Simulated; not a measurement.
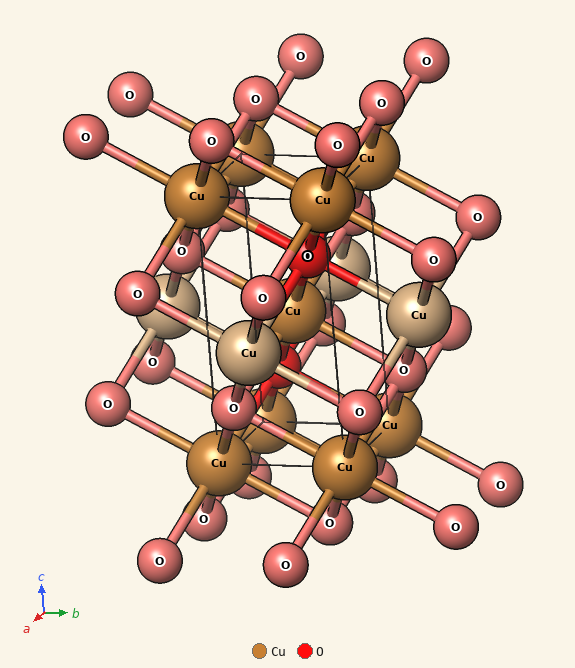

The image is a ball-and-stick drawing of a crystal, viewed slightly off an axis. Atoms at the boundary of the cell (the run's own, in a reduced setting) (the box) are drawn once for each face, edge or corner they touch. Outside the box, the atoms bonded to those within are drawn, in fainter colours.

```
CELL_PARAMETERS angstrom
0.00000 2.15294 -2.15294
-2.15294 2.15294 0.00000
2.15294 4.30588 2.15294
ATOMIC_POSITIONS crystal
Cu 0.00000 0.00000 0.00000
Cu 0.50000 0.50000 0.50000
O 0.75000 0.75000 0.75000
O 0.25000 0.25000 0.25000
```

Level of theory and settings: unnamed code, DFT, PAW plane waves, PBE+U, a plane-wave cutoff of 420 eV, k-points about 0.35 Å⁻¹ apart, Fermi-Dirac smearing of 0.1 eV, U_eff = 2.23 eV on Cu d, collinear spins. The state is ferromagnetic.

Q: What net charge does each kind of atom have (Bader)?

A: Cu +1.02 e; O -1.02 e.

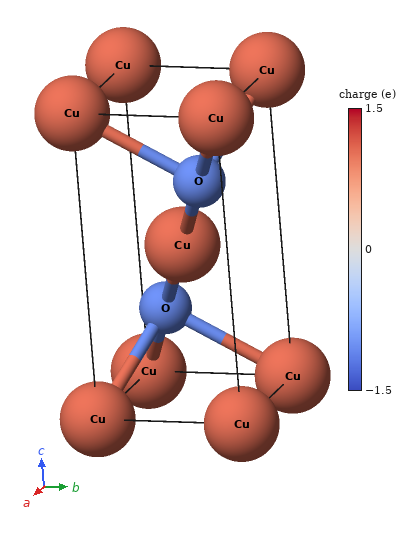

The atoms coloured by those charges.

The geometry is that of a generated cell, made by putting these elements into a known structure type (the compound may or may not exist in this form), without relaxation. An electronic-structure calculation with the program was run on it.

At this level of theory the cell isn't at rest (stretched, at -5 GPa), so its distances can differ from those at equilibrium, the more so the softer the solid, and its magnetic state may change on relaxation.

Timing: the run behind this (4 atoms in its input) needed 42 s on one thread (processor not recorded). The program was a development build.
